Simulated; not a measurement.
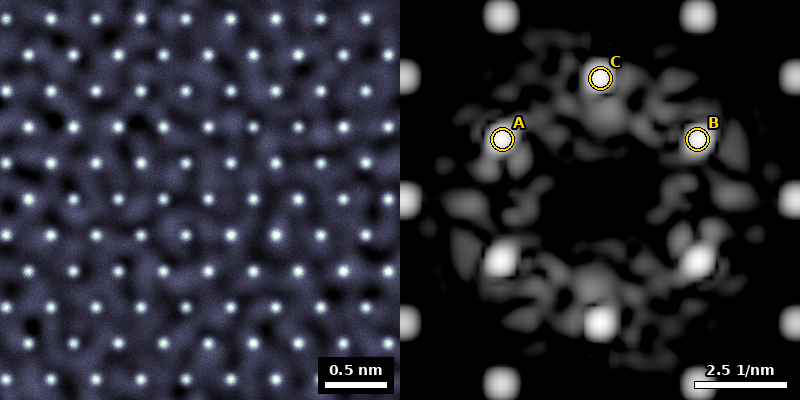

Z-contrast image of ThN (P4_2/mmc, No. 131) along [100]. The image is simulated as a sum over atoms of Z^1.7, blurred by a 0.72 Å probe (no channelling). The display is stretched by a gamma of 0.8; percentages refer to the linear signal. Shot noise and the speckle of an amorphous layer were added. Model: the end point of a relaxation at fixed volume with DFT LDA, scalar-relativistic, plane waves, PAW; the starting structure was generated, so it need not be a known form of this composition.

The right panel is the modulus of the image's Fourier transform on a logarithmic scale.

a = 3.702 Å, b = 3.702 Å, c = 5.934 Å, α = 90.00°, β = 90.00°, γ = 90.00°

Question: Index the marked spots and give their plane spacings (the zone axis points at the viewer; indices equivalent by symmetry, or all signs reversed, are as good).

Answer: A: (0 1 -1), d = 3.14 Å; B: (0 -1 -1), d = 3.14 Å; C: (0 0 -2), d = 2.97 Å. A and B enclose 116°, and every spot obeys the zone law hu + kv + lw = 0 for [100].

The LDA fixed-volume relaxation behind this (4 atoms in its input) took 13 s of wall time on 4 threads of Arm Neoverse N1, with a peak memory of 0.43 GiB. Launch command: `dft run input.yaml --threads 4 --pin off --max-ram 4096MiB --backend cpu --events-out ev --progress --plain --runs-dir out`. The host was shared, and the program was a development build.
